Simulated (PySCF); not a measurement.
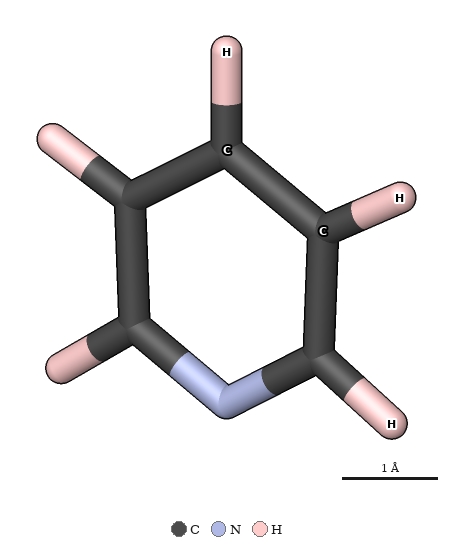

**Figure 1.** The input geometry (stick view, seen at a tilt).

## NMR shielding calculation of C5H5N

- system: C5H5N (pyridine)
- method: GIAO PBE0/pcSseg-1 NMR shielding, non-relativistic, gas phase (PySCF 2.14.0)

The geometry comes from this level: GFN2-xTB. It belongs to a series of runs on one base structure; here: PBE0/pcSseg-1; grid level 3. Figures and captions count atoms from 1; the log counts them from 0 in places.

## The input
```
{"job": {"kind": "nmr", "xc": "PBE0", "basis": "pcSseg-1", "pop": true, "grid": 3}, "charge": 0, "multiplicity": 1}
C      0.072246     1.185626    -0.023287
C      1.219518     0.408630     0.003071
C      1.077055    -0.970698     0.025259
N     -0.095001    -1.581335     0.024171
C     -1.185172    -0.834552     0.000678
C     -1.160378     0.552002    -0.024265
H      0.137280     2.264355    -0.042348
H      2.199883     0.859715     0.006690
H      1.941492    -1.621703     0.045298
H     -2.122020    -1.377002     0.002312
H     -2.079479     1.117633    -0.043542
```

The first line tells a small driver script what to run in PySCF; the rest is the geometry in Å.

Machine: 1 CPU thread, shared host.

Command:
```bash
OMP_NUM_THREADS=1 python <driver script> task.json out
```

## Output
```
coarse grid: 9592 points
cycle   1  E = -247.8986193842  dE =  1.073e+00  |g| = 2.974e-01  |ddm| = 3.160e+00
cycle   2  E = -247.8974888454  dE =  1.131e-03  |g| = 3.340e-01  |ddm| = 7.510e-01
cycle   3  E = -247.9224879016  dE = -2.500e-02  |g| = 6.714e-02  |ddm| = 3.616e-01
cycle   4  E = -247.9231699393  dE = -6.820e-04  |g| = 3.310e-02  |ddm| = 6.346e-02
cycle   5  E = -247.9234187632  dE = -2.488e-04  |g| = 8.622e-03  |ddm| = 3.949e-02
cycle   6  E = -247.9234372385  dE = -1.848e-05  |g| = 3.255e-03  |ddm| = 1.115e-02
cycle   7  E = -247.9234399034  dE = -2.665e-06  |g| = 2.669e-04  |ddm| = 2.687e-03
final grid: 133536 points
cycle   8  E = -247.9569592339  dE = -2.603e-05  |g| = 6.151e-03  |ddm| = 3.148e-02
cycle   9  E = -247.9569583607  dE =  8.732e-07  |g| = 6.635e-03  |ddm| = 1.309e-02
cycle  10  E = -247.9569688796  dE = -1.052e-05  |g| = 1.152e-03  |ddm| = 6.728e-03
cycle  11  E = -247.9569691761  dE = -2.965e-07  |g| = 3.066e-04  |ddm| = 1.229e-03
cycle  12  E = -247.9569691977  dE = -2.158e-08  |g| = 6.546e-05  |ddm| = 3.027e-04
cycle  13  E = -247.9569691985  dE = -7.706e-10  |g| = 2.916e-05  |ddm| = 6.971e-05
```

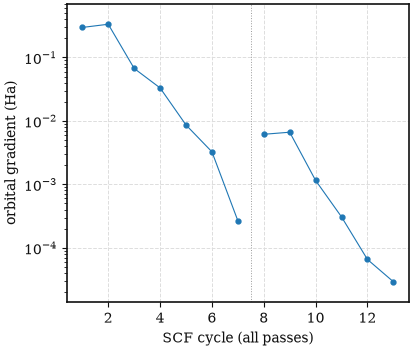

**Figure 2.** Convergence of the self-consistent field: orbital gradient against the SCF cycle. The dotted line marks the change from a coarse to the final integration grid. The first 7 cycles use a coarse grid, the final grid takes over at cycle 8, and the field converges after 13 cycles in all.

```
converged SCF energy = -247.9569691985

GIAO shielding tensors (ppm)
atom      isotropic    diamagn.    paramagn.     s11        s22        s33       span
  0 C       45.480     252.620    -207.141    -71.062     24.647    182.854    253.916
  1 C       58.459     256.894    -198.434    -56.383     53.531    178.230    234.613
  2 C       30.885     250.316    -219.431    -80.785     25.378    148.063    228.848
  3 N      -94.147     329.601    -423.748   -413.956   -176.912    308.428    722.384
  4 C       30.849     250.324    -219.474    -80.843     25.364    148.027    228.870
  5 C       58.407     256.897    -198.490    -56.458     53.497    178.183    234.641
  6 H       23.792      30.915      -7.124     20.774     23.572     27.029      6.255
  7 H       24.301      31.262      -6.961     21.781     23.531     27.591      5.810
  8 H       22.718      29.567      -6.849     18.886     22.478     26.789      7.902
  9 H       22.714      29.561      -6.848     18.885     22.473     26.784      7.899
 10 H       24.297      31.257      -6.960     21.777     23.528     27.587      5.810
```

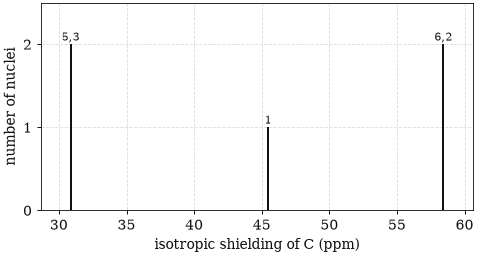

**Figure 3.** Isotropic shieldings of the carbon nuclei in this fixed geometry, labelled by atom number; shielding grows to the right, so chemical shift grows to the left. The least shielded is C5 (30.8 ppm), the most shielded C2 (58.5 ppm).

## Results in brief

| quantity | value |
| --- | --- |
| outcome | converged |
| total energy | −247.956969 hartree |
| HOMO | −7.37 eV |
| LUMO | −0.77 eV |
| dipole moment | 2.23 D |
| isotropic shielding, C | 30.8 to 58.5 ppm |
| isotropic shielding, N | −94.1 ppm |
| isotropic shielding, H | 22.7 to 24.3 ppm |
| wall time | 11 s |
| peak memory | 0.64 GiB |

## Remarks

Settings noted for this run: PBE0/pcSseg-1; grid level 3.

Hardware used: one thread of Intel Xeon Platinum 8488C. The machine was shared with other jobs.
